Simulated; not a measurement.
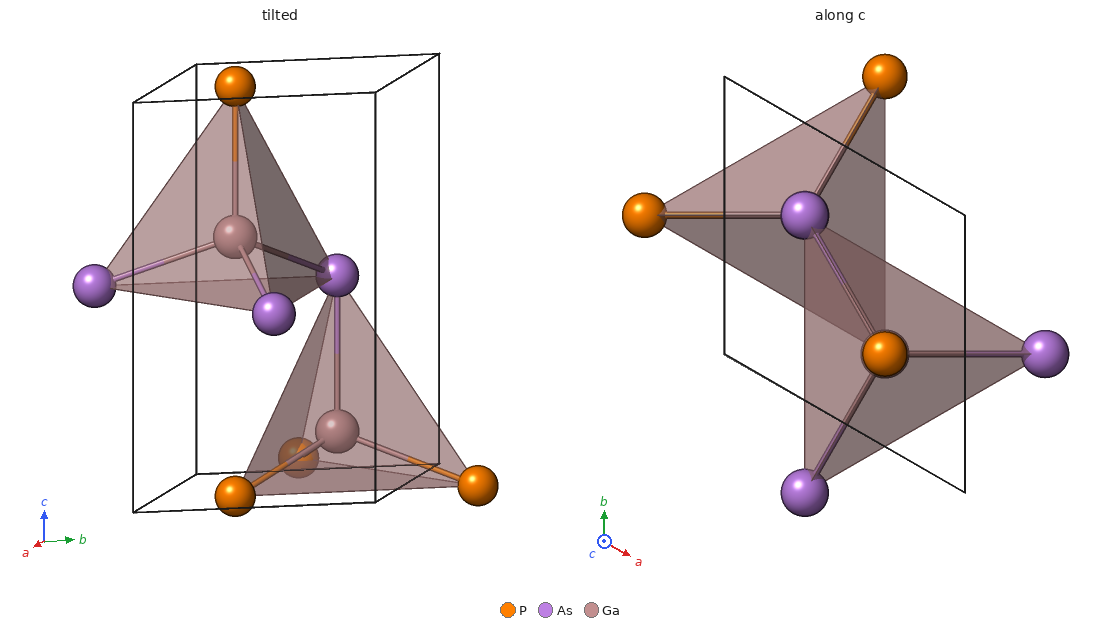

Polyhedral representation of a periodic structure, projected slightly off an axis and along the c axis. Atoms at the boundary of the conventional unit cell (the box) are drawn once for each face, edge or corner they touch. Some neighbours outside the box are added.

Ga$_{2}$AsP, space group P3m1 (No. 156), a = 3.918 Å, b = 3.918 Å, c = 6.459 Å, α = 90.00°, β = 90.00°, γ = 120.00°. The initial geometry was a structure type filled with these elements by a generator (whether the compound takes this form wasn't checked). Earlier steps of the study may have refined or changed the cell and positions. It went into a calculation with the program.

This one geometry was computed with an electronic-structure code (DFT, plane waves, PAW) at five levels of theory: PBE with spin-orbit coupling, PBE, r2SCAN, PBE0 and HSE06. It was relaxed beforehand with r2SCAN.

**Which level gives the highest pressure at this volume, and what does that say about its equilibrium volume?**

Highest: PBE with spin-orbit coupling (2.6 GPa) and PBE (2.6 GPa), which points to the largest equilibrium volume. Lowest, with the smallest volume: r2SCAN (0.0 GPa) and PBE0 (0.4 GPa). Levels within 0.5 GPa of each other can't be told apart.

**How does the band gap change with the level of theory?**

PBE with spin-orbit coupling: a gap of 0.81 eV, direct; PBE: a gap of 0.89 eV, direct; r2SCAN: a gap of 1.28 eV, direct; HSE06: a gap of 1.66 eV, direct; PBE0: a gap of 2.30 eV, direct.

**Collect the results in a table.**

| level | cutoff (eV) | k-mesh of the run's cell | gap (eV) | pressure (GPa) |
| --- | --- | --- | --- | --- |
| PBE with spin-orbit coupling | 420 | 12×12×4 | 0.81 | 2.6 |
| PBE | 420 | 12×12×4 | 0.89 | 2.6 |
| r2SCAN | 500 | 12×12×4 | 1.28 | 0.0 |
| PBE0 | 420 | 6×6×4 | 2.30 | 0.4 |
| HSE06 | 420 | 6×6×4 | 1.66 | 0.6 |

Gaps are taken on the k-mesh, the band path or extra points of each run.

Time and hardware: 5 timed runs behind this (inputs of 4 atoms) took 27 s to 5.6 min of wall time each (median 1.8 min), on 2 threads of Arm Neoverse N1. For example: PBE band structure, 27 s; r2SCAN single point, 41 s; HSE06 single point, 5.3 min; PBE0 single point, 5.6 min. Launch command: `dft run input.yaml --threads 2 --pin off --max-ram 2211MiB --backend cpu --events-out ev --progress --plain --runs-dir out`. Each time covers all that its run computed. The hosts were shared with other jobs. The program was a development build.
